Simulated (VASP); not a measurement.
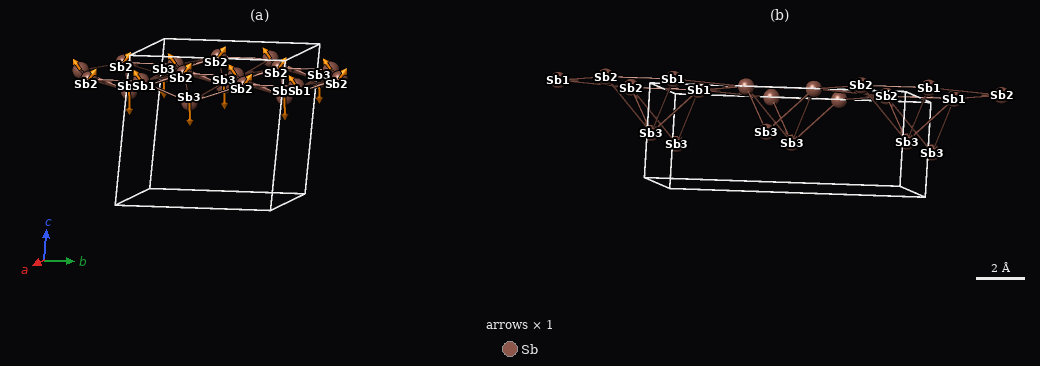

The structure of solid Sb (a generated structure, set up in Cm) before (left) and after (right) a relaxation, at one scale. The orange arrows give the displacements (the part carried along by the change of the cell is left out), at their true length.

A ball-and-stick model of the conventional cell (2 times the calculation's cell), seen slightly off an axis. Lengths and directions refer to the drawn axes.

The run lets cell and atoms move.

Theory: Kohn-Sham DFT of a periodic cell, PBE, VASP PAW PBE potentials, recommended (VASP 6.6.1).

Input
```
  PREC = Accurate
  ENCUT = 600
  EDIFF = 1E-6
  ISMEAR = 0
  SIGMA = 0.1
  LREAL = False
  LASPH = True
  NELM = 100
  ALGO = Normal
  ISIF = 3
  LWAVE = False
  LCHARG = False
  GGA = PE
  IBRION = 2
  NSW = 90
  EDIFFG = -0.04
```

Command:
```bash
cat potpaw_PBE.64/Sb/POTCAR > POTCAR
mpirun -np 1 vasp_std > vasp.out
```

### Describe what moved and what it gained.

The relaxation stopped without meeting its thresholds, so the last structure isn't shown to be converged. Over 89 geometry steps the energy falls by 2492 meV per atom. Largest force component: 6.4 eV/Å at the start, 0.14 eV/Å at the end. Pressure: 36.57 GPa at the start and 0.25 GPa at the end. The largest move relative to the cell is that of Sb3, 1.09 Å along [−1 0 −3]. The volume changes by −17.9 %, with a 5.644 → 4.253 Å (−24.6 %), b 6.742 → 11.091 Å (+64.5 %), c 6.503 → 3.997 Å (−38.5 %), β 111.9° → 90.0°. Some distances before and after: Sb1–Sb3 7.162 → 3.463 Å, Sb1–Sb3 (another image) 5.480 → 3.021 Å, Sb1–Sb3 (another image) 2.431 → 4.578 Å, Sb1–Sb3 (another image) 2.655 → 3.528 Å. Near contacts open, among them: Sb1–Sb3 (2.43 → 4.58 Å), Sb2–Sb3 (2.43 → 4.58 Å). Bond angles that change, for instance: Sb2–Sb1–Sb2 136.6° → 78.4°, Sb2–Sb1–Sb2 111.7° → 140.8°. The space group stays Cm (No. 8). The volume changes by over a tenth within one run on a fixed set of plane waves, so the end point should be relaxed again from the new cell.

Timing: the PBE cell relaxation behind this (3 atoms in its input) lasted 17 min of wall time on one MPI rank of Intel Xeon 6975P-C (Granite Rapids). The host was shared with other jobs, which can slow a run.
